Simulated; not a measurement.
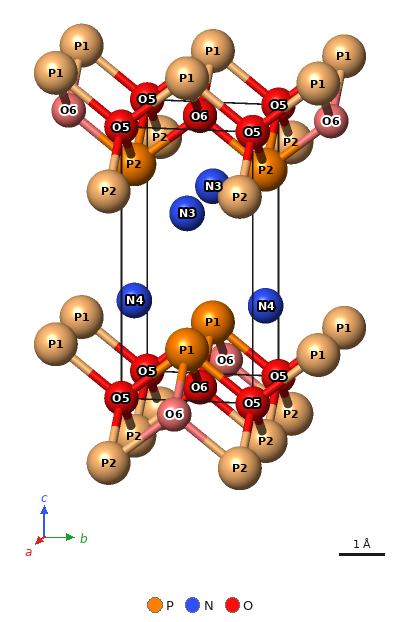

Fig. 1: The input geometry (ball-and-stick view of the cell of the calculation, seen slightly off an axis; neighbours outside the cell are drawn fainter; atoms are numbered from 1 in the order of the input).

Run report: PNO, geometry relaxation (part 1 of 3)

System: PNO (6 atoms in the cell).
Method: DFT PBE, scalar-relativistic, plane waves, PAW, spin-polarised.

The structure was made by swapping elements on the sites of another compound; it need not be a known phase. It belongs to a series of runs on one base structure; here: EuBrO type (P4/nmm, No. 129). Figures and captions count atoms from 1; the log counts them from 0 in places.

Output
```
Engine: dft, x86_64-unknown-linux-gnu
Pseudopotentials: kind: paw
Pseudopotential: P, paw, valence charge 5, recommended cutoff 420 eV (normal), P.paw
Pseudopotential: N, paw, valence charge 5, recommended cutoff 420 eV (normal), N.paw
Pseudopotential: O, paw, valence charge 6, recommended cutoff 420 eV (normal), O.paw
Functional definition: PBE
  parameter kappa = 0.804
  parameter beta = 0.06672455060314922
  exchange = pbe_x(kappa = kappa, mu = beta*pi^2/3)
  correlation = pbe_c(beta = beta)
Crystal: 6 atoms, lattice volume = 58.110 Å³
Basis set: ecut = 420 eV, 1117 PW (Γ), exchange–correlation on 48×48×90 points (8 copies of the dense FFT grid, shifted against one another)
Bands: 23, of which v1, the nominal top of the filled ones, is band 16 counted from 1 (15 counted from 0)
Symmetry: 16 space group operations
Space group: P4/nmm (ITA 129), of the structure as read, at distance tolerance 3.9e-5 Å
Magnetic group: BNS 129.411 (UNI 1071), of the structure as read, at distance tolerance 3.9e-5 Å
k-points: 112 of 864
Non-local potential: P, projectors of the file, l = 0: 2, l = 1: 2, l = 2: 2
Non-local potential: N, projectors of the file, l = 0: 2, l = 1: 2, l = 2: 1
Non-local potential: O, projectors of the file, l = 0: 2, l = 1: 2, l = 2: 1
PAW form: soft (Blöchl's): semilocal exchange-correlation on the pseudo side does not see the compensation charge
PAW one-centre angular grid: P, 110 points (default); XC on 64 Gauss nodes
PAW one-centre angular grid: N, 110 points (default); XC on 64 Gauss nodes
PAW one-centre angular grid: O, 110 points (default); XC on 64 Gauss nodes
Initial density: superposition of atomic densities (chi_scale 0.1, normalization cell, long waves kept (reshape's long-wave potential 0.70 eV rms))
Starting moments: Σ|m| = 1.24 μB on 2 of 6 sites
Initial wavefunctions: pseudopotential atomic-orbital guess
Functional: x = pbe(κ = 0.804, μ = 0.2195149727645171), c = pbe(β = 0.06672455060314922)
SCF iter   1: F=—  HF=-3405.919285 eV  |F-HF|=—  |Δ(HF+E_count)|=         —  Δρ=8.89e-2 (↑6.46e-2 ↓8.89e-2)  dr2=3.30e1  dr2_m=1.37e-1  M=0.428 μB ∫|m|=0.507 μB  β_m=0.30  ethr=3.10e-3  ⟨swp⟩=5.6  Hψ=25056  notcnv=0  defer=10
preconditioner: auto → Kerker (q_TF=auto, 2.470 Å⁻¹)  [metal: Δε(μ)=0.006 eV  Ē_g=12.354 eV  σ=0.100 eV  W_gap=0.03  n_scr=16 (ndim 8)  ℏωp=27.6 eV  f_vac=0.000  D(μ)=2.59/eV (n_scr^D=16)]
spin=Collinear: Kerker preconditioning applied to the charge; magnetization (m = ρ↑ − ρ↓) channel mixes plain (no charge-response kernel on spin).
SCF iter   2: F=—  HF=-3403.199905 eV  |F-HF|=—  |Δ(HF+E_count)|=    2.72e0  Δρ=3.60e-2 (↑3.60e-2 ↓3.57e-2)  dr2=3.42e0  dr2_m=6.46e-2  M=0.818 μB ∫|m|=0.882 μB  β_m=0.30  ethr=3.10e-3  ⟨swp⟩=3.0  Hψ=12086  notcnv=0  defer=287
SCF iter   3: F=—  HF=-3402.746236 eV  |F-HF|=—  |Δ(HF+E_count)|=   4.54e-1  Δρ=2.20e-2 (↑2.09e-2 ↓2.20e-2)  dr2=1.95e0  dr2_m=4.81e-2  M=0.886 μB ∫|m|=0.945 μB  β_m=0.30  ethr=3.10e-3  ⟨swp⟩=2.7  Hψ=10634  notcnv=0  defer=299
SCF iter   4: F=—  HF=-3402.459441 eV  |F-HF|=—  |Δ(HF+E_count)|=   2.87e-1  Δρ=1.52e-2 (↑1.21e-2 ↓1.52e-2)  dr2=8.44e-1  dr2_m=4.05e-2  M=0.950 μB ∫|m|=1.012 μB  β_m=1.00  ethr=3.10e-3  ⟨swp⟩=2.1  Hψ=8762  notcnv=0  defer=296
SCF iter   5: F=—  HF=-3402.324399 eV  |F-HF|=—  |Δ(HF+E_count)|=   1.35e-1  Δρ=9.13e-3 (↑9.13e-3 ↓9.01e-3)  dr2=5.04e-2  dr2_m=2.61e-2  M=1.116 μB ∫|m|=1.187 μB  β_m=1.00  ethr=2.64e-3  ⟨swp⟩=2.8  Hψ=8869  notcnv=0  defer=283
SCF iter   6: F=—  HF=-3402.346732 eV  |F-HF|=—  |Δ(HF+E_count)|=   2.23e-2  Δρ=6.46e-3 (↑6.15e-3 ↓6.46e-3)  dr2=2.92e-2  dr2_m=1.11e-2  M=1.244 μB ∫|m|=1.320 μB  β_m=1.00  ethr=1.57e-4  ⟨swp⟩=2.2  Hψ=8874  notcnv=0  defer=276
SCF iter   7: F=—  HF=-3402.361801 eV  |F-HF|=—  |Δ(HF+E_count)|=   1.51e-2  Δρ=3.43e-3 (↑3.43e-3 ↓2.66e-3)  dr2=8.24e-3  dr2_m=3.56e-3  M=1.319 μB ∫|m|=1.400 μB  β_m=1.00  ethr=9.11e-5  ⟨swp⟩=2.0  Hψ=8612  notcnv=0  defer=276
SCF iter   8: F=—  HF=-3402.370505 eV  |F-HF|=—  |Δ(HF+E_count)|=   8.70e-3  Δρ=1.94e-3 (↑1.63e-3 ↓1.94e-3)  dr2=1.54e-3  dr2_m=1.22e-3  M=1.358 μB ∫|m|=1.447 μB  β_m=0.30  ethr=2.57e-5  ⟨swp⟩=1.8  Hψ=6723  notcnv=0  defer=276
Mixer restart at iter 8: flushing history
spin-set hold released at iteration 8 (site moments contracting): the magnetisation degrees of freedom join the quasi-Newton model from the next iteration; the mixer history was flushed
SCF iter   9: F=—  HF=-3402.377446 eV  |F-HF|=—  |Δ(HF+E_count)|=   6.94e-3  Δρ=1.76e-3 (↑1.36e-3 ↓1.76e-3)  dr2=8.56e-4  dr2_m=1.05e-3  M=1.367 μB ∫|m|=1.459 μB  β_m=0.65  ethr=4.80e-6  ⟨swp⟩=1.5  Hψ=5707  notcnv=0  defer=276
SCF iter  10: F=—  HF=-3402.386233 eV  |F-HF|=—  |Δ(HF+E_count)|=   8.79e-3  Δρ=7.65e-4 (↑7.65e-4 ↓7.42e-4)  dr2=2.74e-4  dr2_m=2.32e-4  M=1.400 μB ∫|m|=1.503 μB  β_m=0.74  ethr=2.67e-6  ⟨swp⟩=2.2  Hψ=8258  notcnv=0  defer=276
SCF iter  11: F=—  HF=-3402.386472 eV  |F-HF|=—  |Δ(HF+E_count)|=   2.38e-4  Δρ=3.69e-4 (↑2.13e-4 ↓3.69e-4)  dr2=5.49e-5  dr2_m=3.43e-5  M=1.408 μB ∫|m|=1.516 μB  β_m=0.87  ethr=8.56e-7  ⟨swp⟩=2.0  Hψ=8209  notcnv=0  defer=275
SCF iter  12: F=—  HF=-3402.386548 eV  |F-HF|=—  |Δ(HF+E_count)|=   7.62e-5  Δρ=6.40e-5 (↑6.40e-5 ↓2.78e-5)  dr2=4.94e-6  dr2_m=4.63e-7  M=1.411 μB ∫|m|=1.522 μB  β_m=0.87  ethr=1.72e-7  ⟨swp⟩=2.0  Hψ=8063  notcnv=0  defer=277
SCF iter  13: F=—  HF=-3402.386548 eV  |F-HF|=—  |Δ(HF+E_count)|=   1.79e-7  Δρ=2.38e-5 (↑2.12e-5 ↓2.38e-5)  dr2=1.12e-6  dr2_m=2.87e-8  M=1.412 μB ∫|m|=1.522 μB  β_m=0.83  ethr=1.54e-8  ⟨swp⟩=2.2  Hψ=8129  notcnv=0  defer=277
SCF iter  14: F=—  HF=-3402.386548 eV  |F-HF|=—  |Δ(HF+E_count)|=   8.32e-8  Δρ=7.65e-6 (↑5.14e-6 ↓7.65e-6)  dr2=1.05e-7  dr2_m=5.46e-9  M=1.412 μB ∫|m|=1.523 μB  β_m=0.92  ethr=3.49e-9  ⟨swp⟩=2.1  Hψ=7255  notcnv=0  defer=277
iter 15 did not close the SCF: its close was put off until two iterations running show no level that it waits for move by more than its bar (scf_convergence_deferred on its scf_iter line)
SCF iter  15: F=-3402.386548 eV  HF=-3402.386548 eV  |F-HF|=6.25e-10  |Δ(HF+E_count)|=   3.43e-8  Δρ=1.11e-6 (↑8.04e-7 ↓1.11e-6)  dr2=2.65e-9  dr2_m=1.40e-10  M=1.412 μB ∫|m|=1.523 μB  β_m=0.96  ethr=3.13e-10  ⟨swp⟩=11.2  Hψ=24963  notcnv=0
iter 16 did not close the SCF: its close was put off until two iterations running show no level that it waits for move by more than its bar (scf_convergence_deferred on its scf_iter line)
SCF iter  16: F=-3402.386548 eV  HF=-3402.386548 eV  |F-HF|=1.82e-11  |Δ(HF+E_count)|=  8.70e-10  Δρ=2.01e-7 (↑2.01e-7 ↓1.95e-7)  dr2=8.40e-11  dr2_m=1.07e-11  M=1.412 μB ∫|m|=1.523 μB  β_m=0.98  ethr=8.29e-12  ⟨swp⟩=1.0  Hψ=13962  notcnv=0
SCF iter  17: F=-3402.386548 eV  HF=-3402.386548 eV  |F-HF|=8.64e-12  |Δ(HF+E_count)|=  2.46e-11  Δρ=6.94e-8 (↑3.98e-8 ↓6.94e-8)  dr2=1.55e-11  dr2_m=3.64e-13  M=1.412 μB ∫|m|=1.523 μB  ethr=1.00e-12  ⟨swp⟩=1.0  Hψ=12281  notcnv=0
SCF 1 converged in 17 iterations: F = -3402.386548 eV  dr2 = 1.55e-11
  greatest PAW one-centre occupation: 0.883 electrons in one spin orbital (limit 2), on the O atom at site 5 (counted from 0), in its partial waves of l = 0
relax step   1: F+E_penalty+E_count = -3402.38654797 eV  Δ(F+E_penalty+E_count) = +0.000e0 eV  max|allowed force component| = 1.511e-2 eV/Å  Δτ_max = 0.0000 Å  P = +0.048 GPa  Ω = 58.110 Å³  (17 SCF iters, dr2 threshold 1.00e-7 eV, accepted)
Crystal: 6 atoms, lattice volume = 58.362 Å³
Initial density: handed on by an earlier stage of this run
Starting moments: Σ|m| = 1.24 μB on 2 of 6 sites; this step starts from the density that it was given
Initial wavefunctions: those handed on with the density
iter 1 solved again at ethr=3.89e-6 eV; its pass at ethr=3.10e-3 eV (dr2=1.24e-3 eV) is discarded
SCF iter   1: F=—  HF=-3402.385176 eV  |F-HF|=—  |Δ(HF+E_count)|=         —  Δρ=1.23e-3 (↑1.23e-3 ↓1.18e-3)  dr2=1.19e-3  dr2_m=6.50e-4  M=1.414 μB ∫|m|=1.527 μB  β_m=0.30  ethr=3.89e-6  ⟨swp⟩=2.2  Hψ=28443  notcnv=0
preconditioner: auto → Kerker (q_TF=auto, 2.468 Å⁻¹)  [metal: Δε(μ)=0.023 eV  Ē_g=12.357 eV  σ=0.100 eV  W_gap=0.13  n_scr=16 (ndim 8)  ℏωp=27.5 eV  f_vac=0.002  D(μ)=1.47/eV (n_scr^D=8)]
spin=Collinear: Kerker preconditioning applied to the charge; magnetization (m = ρ↑ − ρ↓) channel mixes plain (no charge-response kernel on spin).
SCF iter   2: F=—  HF=-3402.385469 eV  |F-HF|=—  |Δ(HF+E_count)|=   2.93e-4  Δρ=8.95e-4 (↑8.95e-4 ↓8.07e-4)  dr2=5.62e-4  dr2_m=3.38e-4  M=1.414 μB ∫|m|=1.527 μB  β_m=0.61  ethr=3.71e-6  ⟨swp⟩=1.0  Hψ=5152  notcnv=0
SCF iter   3: F=—  HF=-3402.385791 eV  |F-HF|=—  |Δ(HF+E_count)|=   3.21e-4  Δρ=1.71e-4 (↑1.71e-4 ↓1.46e-4)  dr2=1.38e-4  dr2_m=6.12e-6  M=1.413 μB ∫|m|=1.527 μB  β_m=0.62  ethr=1.76e-6  ⟨swp⟩=2.2  Hψ=7565  notcnv=0
SCF iter   4: F=—  HF=-3402.385773 eV  |F-HF|=—  |Δ(HF+E_count)|=   1.75e-5  Δρ=7.96e-5 (↑6.49e-5 ↓7.96e-5)  dr2=2.92e-5  dr2_m=1.36e-6  M=1.413 μB ∫|m|=1.526 μB  β_m=0.81  ethr=4.31e-7  ⟨swp⟩=1.9  Hψ=5939  notcnv=0
SCF iter   5: F=—  HF=-3402.385770 eV  |F-HF|=—  |Δ(HF+E_count)|=   2.98e-6  Δρ=4.60e-5 (↑4.45e-5 ↓4.60e-5)  dr2=7.77e-6  dr2_m=7.72e-8  M=1.413 μB ∫|m|=1.526 μB  β_m=0.72  ethr=9.14e-8  ⟨swp⟩=2.7  Hψ=8531  notcnv=0
iter 6 did not close the SCF: its close was put off for a magnetic moment that had not settled (scf_convergence_deferred on its scf_iter line)
SCF iter   6: F=-3402.385769 eV  HF=-3402.385769 eV  |F-HF|=3.29e-7  |Δ(HF+E_count)|=   1.01e-6  Δρ=1.43e-5 (↑1.31e-5 ↓1.43e-5)  dr2=2.70e-7  dr2_m=3.24e-8  M=1.412 μB ∫|m|=1.525 μB  β_m=0.86  ethr=1.17e-9  ⟨swp⟩=4.3  Hψ=24772  notcnv=0
SCF iter   7: F=-3402.385769 eV  HF=-3402.385769 eV  |F-HF|=1.65e-8  |Δ(HF+E_count)|=   4.06e-7  Δρ=2.78e-6 (↑2.78e-6 ↓2.58e-6)  dr2=9.12e-9  dr2_m=9.14e-10  M=1.412 μB ∫|m|=1.525 μB  ethr=8.42e-10  ⟨swp⟩=2.2  Hψ=17944  notcnv=0
SCF 2 converged in 7 iterations: F = -3402.385769 eV  dr2 = 9.12e-9
relax step   2: F+E_penalty+E_count = -3402.38576949 eV  Δ(F+E_penalty+E_count) = +7.785e-4 eV  max|allowed force component| = 2.291e-3 eV/Å  Δτ_max = 0.0081 Å  P = -0.007 GPa  Ω = 58.362 Å³  energy of the carried Pulay correction = -1.093e-3 eV  (7 SCF iters, dr2 threshold 3.75e-7 eV, accepted)
Initial wavefunctions: pseudopotential atomic-orbital guess (no wavefunctions were taken with the density)
iter 1 solved again at ethr=4.10e-7 eV; its pass at ethr=3.10e-3 eV (dr2=1.31e-4 eV) is discarded
SCF iter   1: F=—  HF=-3402.386853 eV  |F-HF|=—  |Δ(HF+E_count)|=         —  Δρ=3.45e-5 (↑3.45e-5 ↓2.81e-5)  dr2=1.70e-7  dr2_m=2.42e-8  M=1.412 μB ∫|m|=1.525 μB  β_m=0.30  ethr=4.10e-7  ⟨swp⟩=3.3  Hψ=42611  notcnv=0
eigensolver tolerance schedule: the retry pair's looser diagonalisation over-reported the residual by 769.60 of it (diagonalisation noise at 0.11 of the residual, at the tolerance the schedule requests for it); recorded, not acted on — ethr = c·dr2/N_el stays at c = 1.0e-1
preconditioner: auto → Kerker (q_TF=auto, 2.468 Å⁻¹)  [metal: Δε(μ)=0.024 eV  Ē_g=12.355 eV  σ=0.100 eV  W_gap=0.13  n_scr=16 (ndim 8)  ℏωp=27.5 eV  f_vac=0.002  D(μ)=1.49/eV (n_scr^D=8)]
spin=Collinear: Kerker preconditioning applied to the charge; magnetization (m = ρ↑ − ρ↓) channel mixes plain (no charge-response kernel on spin).
SCF iter   2: F=—  HF=-3402.386859 eV  |F-HF|=—  |Δ(HF+E_count)|=   6.25e-6  Δρ=2.43e-5 (↑2.43e-5 ↓1.97e-5)  dr2=7.70e-8  dr2_m=1.21e-8  M=1.412 μB ∫|m|=1.525 μB  β_m=0.60  ethr=5.32e-10  ⟨swp⟩=3.0  Hψ=10018  notcnv=0
SCF iter   3: F=—  HF=-3402.386865 eV  |F-HF|=—  |Δ(HF+E_count)|=   5.69e-6  Δρ=3.03e-6 (↑3.03e-6 ↓2.44e-6)  dr2=2.72e-9  dr2_m=1.74e-10  M=1.412 μB ∫|m|=1.525 μB  β_m=0.68  ethr=2.41e-10  ⟨swp⟩=2.0  Hψ=8689  notcnv=0
SCF iter   4: F=—  HF=-3402.386865 eV  |F-HF|=—  |Δ(HF+E_count)|=   9.96e-8  Δρ=4.77e-7 (↑4.00e-7 ↓4.77e-7)  dr2=3.85e-10  dr2_m=6.52e-12  M=1.412 μB ∫|m|=1.525 μB  β_m=0.66  ethr=8.48e-12  ⟨swp⟩=2.1  Hψ=8470  notcnv=0
SCF iter   5: F=—  HF=-3402.386865 eV  |F-HF|=—  |Δ(HF+E_count)|=  1.95e-10  Δρ=2.26e-7 (↑2.26e-7 ↓2.21e-7)  dr2=6.06e-11  dr2_m=3.21e-12  M=1.412 μB ∫|m|=1.525 μB  β_m=0.83  ethr=1.00e-12  ⟨swp⟩=5.8  Hψ=20709  notcnv=0
SCF iter   6: F=-3402.386865 eV  HF=-3402.386865 eV  |F-HF|=7.28e-12  |Δ(HF+E_count)|=  3.70e-10  Δρ=7.32e-8 (↑7.32e-8 ↓7.05e-8)  dr2=9.55e-12  dr2_m=2.00e-13  M=1.412 μB ∫|m|=1.525 μB  ethr=1.00e-12  ⟨swp⟩=4.2  Hψ=16362  notcnv=0
SCF 3 converged in 6 iterations: F = -3402.386865 eV  dr2 = 9.55e-12
```

Time and hardware: the PBE cell relaxation behind this (6 atoms in its input) took 40 s (wall time) on one thread of AMD EPYC 9R45 (Zen 5), with a peak memory of 0.58 GiB. The command was `dft run input.yaml --threads 1 --pin off --max-ram 2560MiB --backend cpu --events-out ev --progress --plain --runs-dir out`. The host was shared, so the time is rough. The program was a development build.
